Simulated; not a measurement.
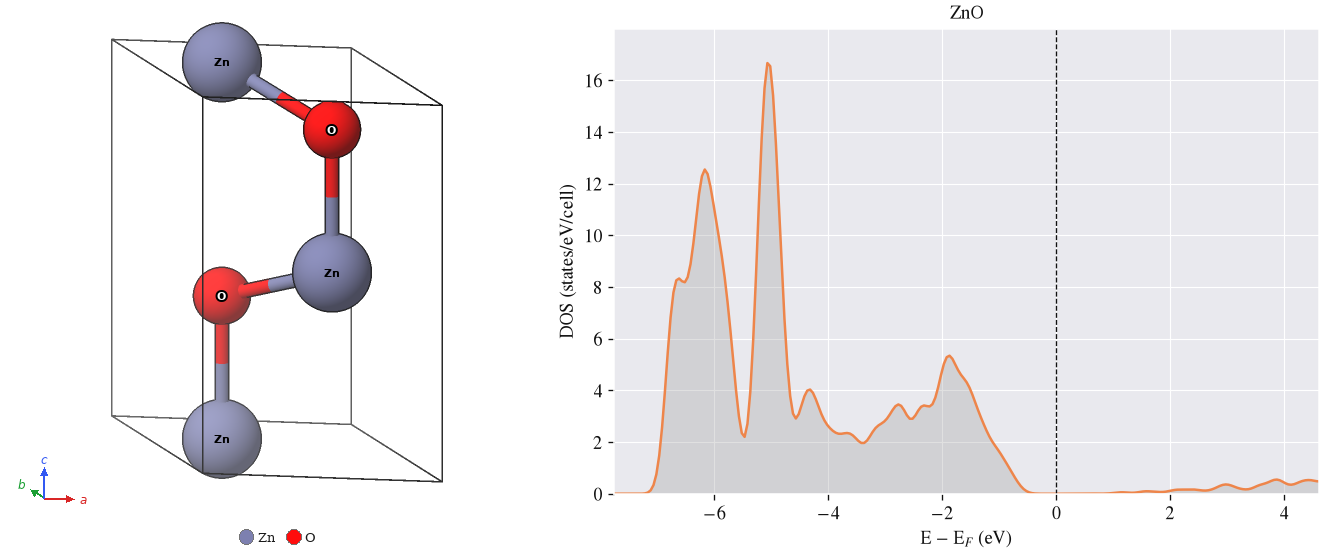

Density of states of ZnO, space group P6_3mc (No. 186), 4 atoms in the cell, wurtzite type, beside the structure. Level of theory: DFT, r2SCAN, plane waves, PAW, no spin polarisation, 12×12×6 k mesh, 500 eV cutoff. Energies are counted from the Fermi level, put mid-gap where there is a gap. The curve is built from the levels of the k mesh with Gaussians 0.3 eV wide, which also blur the band edges.

There is a gap; over the k points computed it is 1.24 eV (direct among those points). The upper group of valence states starts about 6.2 eV under the valence-band top (which lies at −0.6 eV on this axis), with a gap beneath it; it holds about 32 electrons a cell. Within the window shown, the tallest peak of the filled states lies 4.4 eV under the valence-band top, at about 17 states per eV and cell.

Timing: the r2SCAN single point behind this (4 atoms in its input) took 6.4 s (wall time) on 4 threads of Arm Neoverse V1. The host was shared, so the time is rough. The program was a development build.
